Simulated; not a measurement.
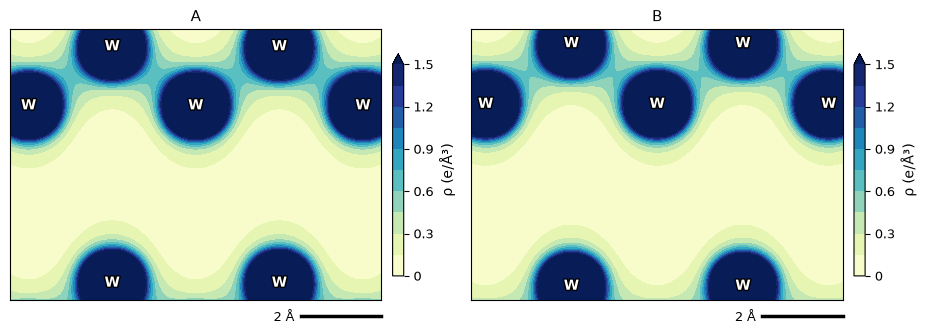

W. The valence pseudo-density of two cells that differ in size, on the (011̄) plane of each (indices in the axes of the calculation cell), at one length scale and on one colour scale; one has 25.1 and the other 27.1 Å³ an atom.

Computed with DFT, revPBE, plane waves (420 eV) with PAW, scalar-relativistic.

The larger cell:

```
W
1.0
     0.00000    3.00486    3.00486
     3.00486    0.00000    3.00486
     3.00486    3.00486    0.00000
W
2
Direct
  0.12500 0.12500 0.12500
  0.87500 0.87500 0.87500
```

The smaller cell: a = 4.142 Å, b = 4.142 Å, c = 4.142 Å, α = 60.00°, β = 60.00°, γ = 60.00°.

**Which is the denser cell? Describe the effect of the change.**

Panel A is the smaller cell, by 7 % in volume. From the larger cell to the smaller, the shortest W–W contact goes from 2.60 to 2.54 Å, and the density at its midpoint from 0.61 to 0.66 e/Å³.

Cost: of two timed runs behind this (inputs of 2 atoms), the shorter took 1.5 s of wall time and the longer 2.3 s, on 2 threads of Arm Neoverse V2. Among them: revPBE equation of state, 1.5 s. The hosts were shared, and the program was a development build.
